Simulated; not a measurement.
## Run report: CdHgTe$_{2}$, Wannier-function calculation (part 1 of 2)

- system: CdHgTe$_{2}$ (P-4m2, 4 atoms in the cell)
- method: DFT, PBE, plane waves, PAW, no spin polarisation

The structure was built on a prototype by a generator; it need not be a known phase. The geometry comes from this level: r2SCAN. It belongs to a series of runs on one base structure; here: no frozen window.

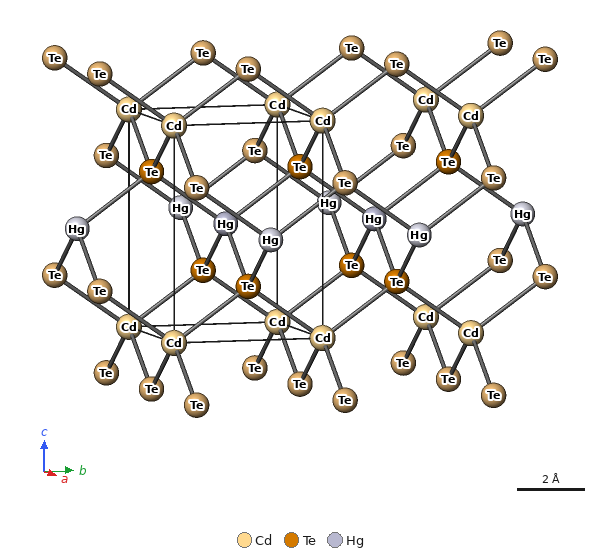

**Figure 1.** The structure (ball-and-stick view of the cell of the calculation, repeated 1 × 2 × 1, seen slightly off an axis; neighbours outside the cell are drawn fainter). An atom can appear more than once, as a periodic image.

Input:
```yaml
crystal:
  lattice:
    - [4.6483207012, 0.0, 0.0]
    - [0.0, 4.6483207012, 0.0]
    - [0.0, 0.0, 6.5494635397]
  atoms:
    - { symbol: Cd, position: [0.0, 0.0, 0.0] }
    - { symbol: Te, position: [0.0, 0.5, 0.2488625335] }
    - { symbol: Hg, position: [0.5, 0.5, 0.5] }
    - { symbol: Te, position: [0.5, 0.0, 0.7511374665] }
kpoints:
  mp_grid: { grid: [4, 4, 4] }
  band_path:
    path:
      - [[0.0, 0.0, 0.0], [0.0, 0.5, 0.0], [0.5, 0.5, 2.083358705972e-33], [0.0, 0.0, 0.0], [-2.605530842358e-50, 0.0, 0.5], [-2.605530842358e-50, 0.5, 0.5], [0.5, 0.5, 0.5], [-2.605530842358e-50, 0.0, 0.5]]
      - [[0.0, 0.5, 0.0], [-2.605530842358e-50, 0.5, 0.5]]
      - [[0.5, 0.5, 2.083358705972e-33], [0.5, 0.5, 0.5]]
    npoints: 10
hamiltonian:
  xc: pbe
scf:
  occupations: { method: fermi_dirac, width: 0.02 }
  n_extra_bands: 16
output:
  forces: false
  stress: false
  eigenvalues: true
  wannier:
    kmesh: [4, 4, 4]
    projections:
      - { species: Hg, l: d, shell: 5 }
      - { species: Cd, l: d, shell: 4 }
      - { species: Te, l: p, shell: 5 }
    minimise: true
    write_hr: true
    conv_tol: 1.0e-08
    max_iter: 1000
    disentanglement: { window: [-2.59, 16.68] }
  write_density: true
  write_potential: true
  elf: true
  volumetric_format: npy
```

File wannier.win:
```
! dft wannier90 interface
! projections by site (counted from 0) and shell: 2 5D, 0 4D, 1 5P, 3 5P
! states of the run's bands (counted from 1): 1-48
num_bands = 48
num_wann  = 16
num_iter  = 2000
conv_tol = 1e-8
conv_window = 5
dis_win_min = -2.59
dis_win_max = 16.68
dis_num_iter = 10000
guiding_centres = true
write_hr = true

begin unit_cell_cart
Ang
             4.6483207012                      0.0                      0.0
                      0.0             4.6483207012                      0.0
                      0.0                      0.0             6.5494635397
end unit_cell_cart

begin atoms_frac
Cd                       0.0                      0.0                      0.0
Te                       0.0                      0.5             0.2488625335
Hg                       0.5                      0.5                      0.5
Te                       0.5                      0.0             0.7511374665
end atoms_frac

mp_grid = 4 4 4
```

Machine: 4 threads of Arm Neoverse V2, 24 GiB of memory available, shared host.

Run as:
```bash
dft run input.yaml --threads 4 --pin off --max-ram 3686MiB --backend cpu --events-out ev --progress --plain --runs-dir out
```

Log:
```
scf.n_extra_bands = 16 over 36 filled bands (N_el = 72.0): the run solves 52 bands
Engine: dft, aarch64-unknown-linux-gnu
Pseudopotentials: kind: paw
Pseudopotential: Cd, paw, valence charge 20, recommended cutoff 420 eV (normal), Cd.paw
Pseudopotential: Te, paw, valence charge 16, recommended cutoff 420 eV (normal), Te.paw
Pseudopotential: Hg, paw, valence charge 20, recommended cutoff 420 eV (normal), Hg.paw
Functional definition: PBE
  parameter kappa = 0.804
  parameter beta = 0.06672455060314922
  exchange = pbe_x(kappa = kappa, mu = beta*pi^2/3)
  correlation = pbe_c(beta = beta)
Crystal: 4 atoms, lattice volume = 141.514 Å³
Basis set: ecut = 420 eV, 2757 PW (Γ)
Bands: 52, of which v1, the nominal top of the filled ones, is band 36 counted from 1 (35 counted from 0)
Symmetry: 8 space group operations
Space group: P-4m2 (ITA 115), of the structure as read, at distance tolerance 5.2e-5 Å
k-points: 18 of 64 (time reversal used)
Non-local potential: Cd, projectors of the file, l = 0: 3, l = 1: 2, l = 2: 2, l = 3: 1
Non-local potential: Te, projectors of the file, l = 0: 2, l = 1: 2, l = 2: 2, l = 3: 2
Non-local potential: Hg, projectors of the file, l = 0: 3, l = 1: 2, l = 2: 2, l = 3: 1
PAW form: soft (Blöchl's): semilocal exchange-correlation on the pseudo side does not see the compensation charge
PAW one-centre angular grid: Cd, 590 points (default); XC on 64 Gauss nodes
PAW one-centre angular grid: Te, 590 points (default); XC on 64 Gauss nodes
PAW one-centre angular grid: Hg, 590 points (default); XC on 64 Gauss nodes
Initial density: superposition of atomic densities (neutral atoms: chi_scale 0, normalization atom), corrected by the library's trained network
Initial wavefunctions: pseudopotential atomic-orbital guess
Functional: x = pbe(κ = 0.804, μ = 0.2195149727645171), c = pbe(β = 0.06672455060314922)
SCF iter   1: F=—  HF=-36029.002237 eV  |F-HF|=—  |Δ(HF+E_count)|=         —  Δρ=1.06e-3  dr2=3.01e-3  ethr=1.77e-3  ⟨swp⟩=7.4  Hψ=4125  notcnv=0  defer=87
preconditioner: auto → LDOS  [insulator: Δε(μ)=0.836 eV  Ē_g=13.406 eV  σ=0.020 eV  W_gap=0.66  n_scr=36 (ndim 8)  ℏωp=18.7 eV  f_vac=0.199  D(μ)=1.04/eV (n_scr^D=2)  ε∞_Penn≈3.0  β→1.0]
SCF iter   2: F=—  HF=-36029.002423 eV  |F-HF|=—  |Δ(HF+E_count)|=   1.86e-4  Δρ=4.69e-4  dr2=2.83e-4  ethr=4.18e-6  ⟨swp⟩=3.6  Hψ=2040  notcnv=0  defer=172
SCF iter   3: F=—  HF=-36029.002402 eV  |F-HF|=—  |Δ(HF+E_count)|=   2.11e-5  Δρ=2.00e-4  dr2=5.74e-5  ethr=3.93e-7  ⟨swp⟩=2.0  Hψ=1395  notcnv=0  defer=172
SCF iter   4: F=—  HF=-36029.002379 eV  |F-HF|=—  |Δ(HF+E_count)|=   2.28e-5  Δρ=4.27e-5  dr2=2.39e-6  ethr=7.98e-8  ⟨swp⟩=2.0  Hψ=1395  notcnv=0  defer=172
SCF iter   5: F=—  HF=-36029.002379 eV  |F-HF|=—  |Δ(HF+E_count)|=   2.18e-7  Δρ=1.05e-5  dr2=1.61e-7  ethr=3.31e-9  ⟨swp⟩=2.0  Hψ=1377  notcnv=0  defer=172
SCF iter   6: F=-36029.002379 eV  HF=-36029.002379 eV  |F-HF|=1.56e-9  |Δ(HF+E_count)|=   3.80e-8  Δρ=2.39e-6  dr2=9.41e-9  ethr=1.39e-10  ⟨swp⟩=11.2  Hψ=4236  notcnv=0
SCF 1 converged in 6 iterations: F = -36029.002379 eV  dr2 = 9.41e-9
  greatest PAW one-centre occupation: 1.000 electrons in one spin orbital (limit 2), on the Hg atom at site 2 (counted from 0), in its partial waves of l = 0
```

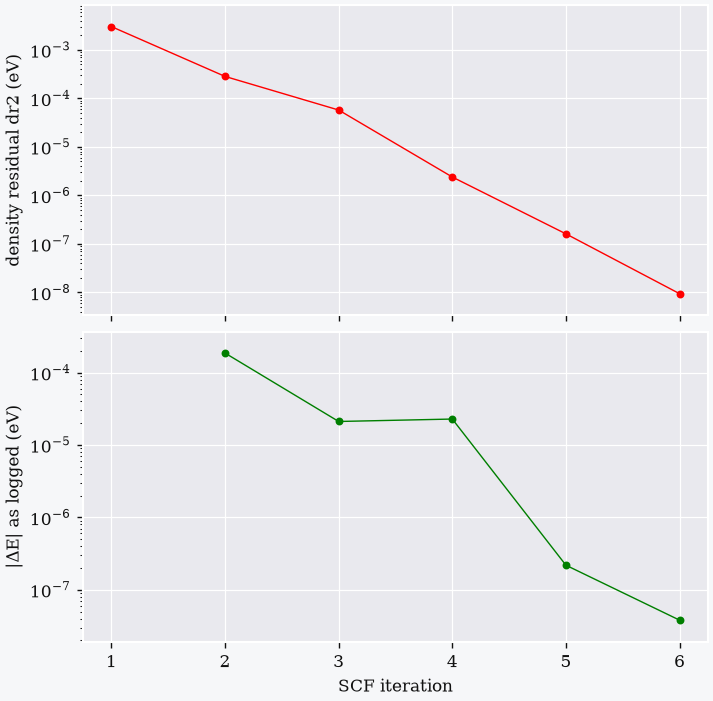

**Figure 2.** Convergence of the self-consistent field: density residual dr2 and size of the energy change against the SCF iteration. The residual falls at every step.

```
NSCF: frozen V_eff on 93 k-points
NSCF: frozen V_eff on 21 k-points
the Wannier pass solved 21 of the 64 points of its mesh, and has the states at the others by symmetry: states obtained by the crystal's operations at points that were solved too leave a residual of 4.47e-13 eV (read by the count's bands and the next), within 8.33e-6 eV
NSCF: frozen V_eff on 21 k-points
the Wannier pass solved 21 of the 64 points of its mesh, and has the states at the others by symmetry: states obtained by the crystal's operations at points that were solved too leave a residual of 4.34e-13 eV (read by the count's bands and the next), within 8.33e-6 eV
SCF converged after 6 iterations
Free energy (F): -36029.002379 eV
Harris-Foulkes:  -36029.002379 eV  (|F-HF|=1.56e-9)
Internal energy: -36029.001180 eV  (E = F + TS)
E sigma→0 (E₀):  -36029.001779 eV
Entropy (-TS):   -0.001199 eV (-0.300 meV/atom)
Fermi energy:    7.478072 eV
--- Per-component energies (eV) ---
  E_band       = -1596.255342
  E_kinetic    = 1468.669902
  E_local      = -10409.387711  (includes V_loc(G=0)·N_el)
  E_nonlocal   = -514.508953
  E_hartree    = 5145.886834
  E_xc         = -645.064867
  E_vxc        = -691.281694  (∫ρ·V_xc dr)
  E_paw        = -23352.606735  (= ΣΔE_a)
  E_vpaw       = -1741.521668  (= ΣTr[D̂ρ^β])
  E_aug_tail   = 0.000525  (compensation charges beyond the density's cutoff)
  E_ewald      = -7721.990176
  E_smearing   = -0.001199  (= −TS)
  E_closure    = 0.000000  (closes the sum)
  Σ components = -36029.002379   (vs F -36029.002379, Δ=0.00e0)
--- Band table (eV; the first three rows and the last of 18) ---
  k-point 0: bands = ["-107.0392", "-94.7644", "-55.8272", "-55.8257", "-55.8257", "-55.4993", "-55.4960", "-55.4960", "-28.8072", "-28.8072", "-28.8049", "-28.8046", "-28.7835", "-28.7832", "-28.7832", "-28.7831", "-28.7767", "-28.7765", "-3.8460", "-3.2585", "-0.8264", "-0.8264", "-0.7069", "-0.6438", "-0.6303", "0.7430", "0.7430", "0.9193", "1.0858", "1.1034", "2.7933", "5.5419", "5.5419", "7.3618", "7.4590", "7.4665", "7.4665", "9.7927", "10.1223", "11.9452", "11.9452", "11.9499", "14.3870", "15.8223", "16.2724", "16.2724", "16.9102", "16.9990", "17.4174", "17.4174", "17.4713", "18.0438"]
  k-point 1: bands = ["-107.0392", "-94.7644", "-55.8273", "-55.8257", "-55.8257", "-55.4993", "-55.4960", "-55.4960", "-28.8072", "-28.8072", "-28.8049", "-28.8046", "-28.7834", "-28.7832", "-28.7832", "-28.7831", "-28.7767", "-28.7765", "-3.7654", "-3.3418", "-0.8252", "-0.8252", "-0.7066", "-0.6659", "-0.6437", "0.7334", "0.7334", "0.8786", "0.9974", "1.0857", "3.3009", "5.7579", "5.7579", "5.9631", "7.0919", "7.0919", "8.8319", "9.8655", "10.3685", "11.3222", "12.4935", "12.4935", "14.9362", "15.1802", "15.2563", "15.2563", "15.6725", "16.9894", "17.8346", "17.8357", "17.8357", "18.5311"]
  k-point 2: bands = ["-107.0392", "-94.7644", "-55.8272", "-55.8257", "-55.8257", "-55.4993", "-55.4960", "-55.4960", "-28.8072", "-28.8072", "-28.8049", "-28.8046", "-28.7833", "-28.7833", "-28.7832", "-28.7832", "-28.7767", "-28.7766", "-3.6084", "-3.5019", "-0.8241", "-0.8241", "-0.7102", "-0.6976", "-0.6436", "0.7239", "0.7239", "0.8034", "0.9673", "1.0855", "4.0795", "4.9574", "6.2317", "6.2317", "6.4806", "6.4806", "9.5170", "10.1429", "10.6482", "10.7255", "13.7276", "13.7276", "13.7702", "13.7702", "14.2162", "14.3480", "17.1138", "17.5175", "17.5991", "17.9076", "18.9633", "18.9633"]
  k-point 17: bands = ["-107.0392", "-94.7644", "-55.8272", "-55.8258", "-55.8258", "-55.4993", "-55.4961", "-55.4961", "-28.8076", "-28.8074", "-28.8043", "-28.8043", "-28.7835", "-28.7834", "-28.7834", "-28.7834", "-28.7761", "-28.7761", "-3.2612", "-3.2612", "-0.7521", "-0.7155", "-0.6555", "-0.5258", "-0.5258", "0.8924", "0.9174", "1.0247", "1.2721", "1.2721", "2.4580", "3.2257", "5.1665", "5.2341", "5.2341", "5.2506", "10.6827", "11.3981", "12.1481", "12.1481", "12.8950", "12.8950", "13.6696", "13.8750", "16.6691", "16.8862", "18.4146", "18.4445", "18.4445", "18.7000", "18.7166", "18.7166"]
Wannier search: line search 1 of at most 1000: gauge-dependent spread (as the search counts it) 0.4860711 Å², largest recent change 3.0e-1 Å² and fall left 2.7e-5 Å² against conv_tol 1.0e-8 Å², 0 stops escaped
```

The run behind this (4 atoms in its input) needed 19 s (wall time) on 4 threads of Arm Neoverse V2. The machine was shared with other jobs. The program was a development build.
